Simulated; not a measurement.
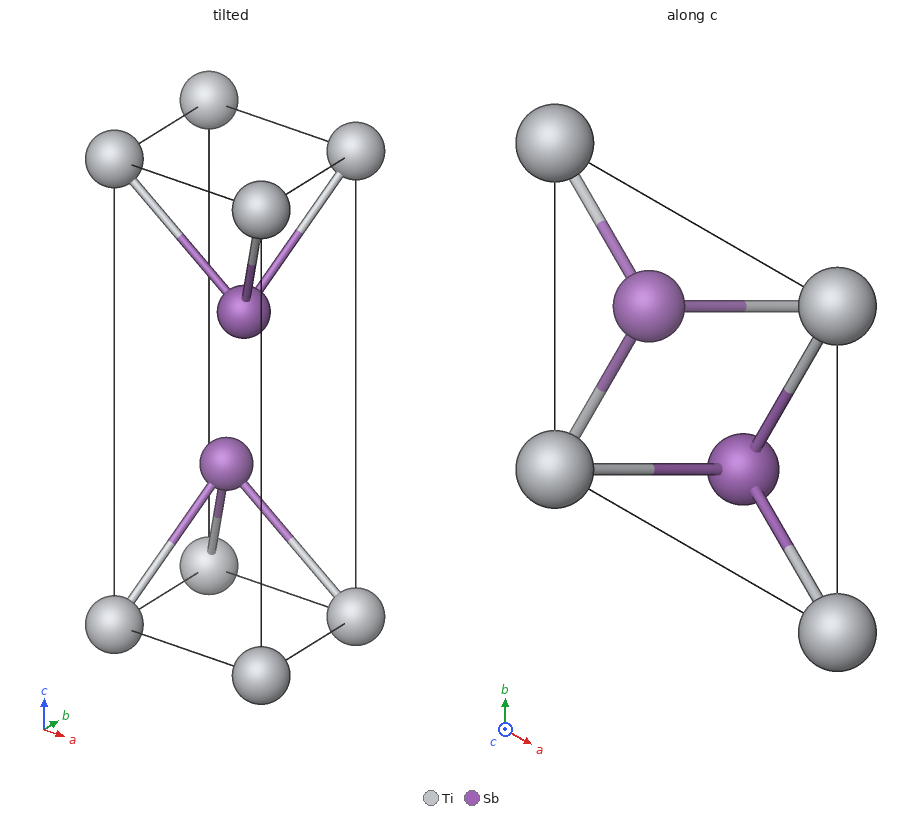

Ball-and-stick drawing of the structure, looking slightly off an axis and along the c axis. The edges of the conventional unit cell are marked. Cell: a = 3.44 Å, b = 3.44 Å, c = 6.81 Å, α = 90.00°, β = 90.00°, γ = 120.00°.

It goes back to a structure type filled with these elements by a generator (whether the compound takes this form wasn't checked). Earlier steps of the study, as a rule a relaxation of our own, may have changed the cell and positions, so they can lie some per cent off the listed ones. It was run through an electronic-structure code as a DFT input.

**Caption:**

The material is TiSb$_{2}$. Space group: P-3m1 (No. 164). Lattice: primitive hexagonal. Cell content: 1 Ti, 2 Sb, that is 1 formula unit. The coordination shell of Ti holds six Sb at about 2.8 Å. Sb sits among three Ti in a trigonal pyramidal arrangement at about 2.8 Å. Some metal-metal contacts may not be counted. The contacts within bonding distance build TiSb2 layers parallel to (001).

The numbers come from DFT PBE, scalar-relativistic, plane waves, PAW, using 420 eV cutoff, the zone sampled with 10×10×6 points, Gaussian smearing of 0.05 eV, no spin polarisation.

**What is the electronic character?**

No gap: in this calculation bands cross the Fermi level.

**State the Bader charges by element.**

Ti +1.05 e; Sb -0.52 e.

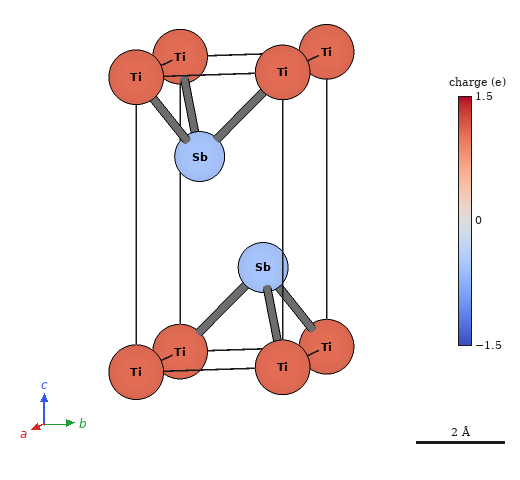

The atoms coloured by those charges. The run's cell of 3 atoms is drawn.

**Is this the optimised geometry for these settings?**

Yes. All forces vanish to within 0.01 eV/Å. The pressure is 0.0 GPa, close to zero.

The PBE single point behind this (3 atoms in its input) took 25 s of wall time on 2 threads of Arm Neoverse V1, with a peak memory of 0.53 GiB. Command: `dft run input.yaml --threads 2 --pin off --max-ram 2662MiB --backend cpu --events-out ev --progress --plain --runs-dir out`. The host was shared with other jobs. The program was a development build.
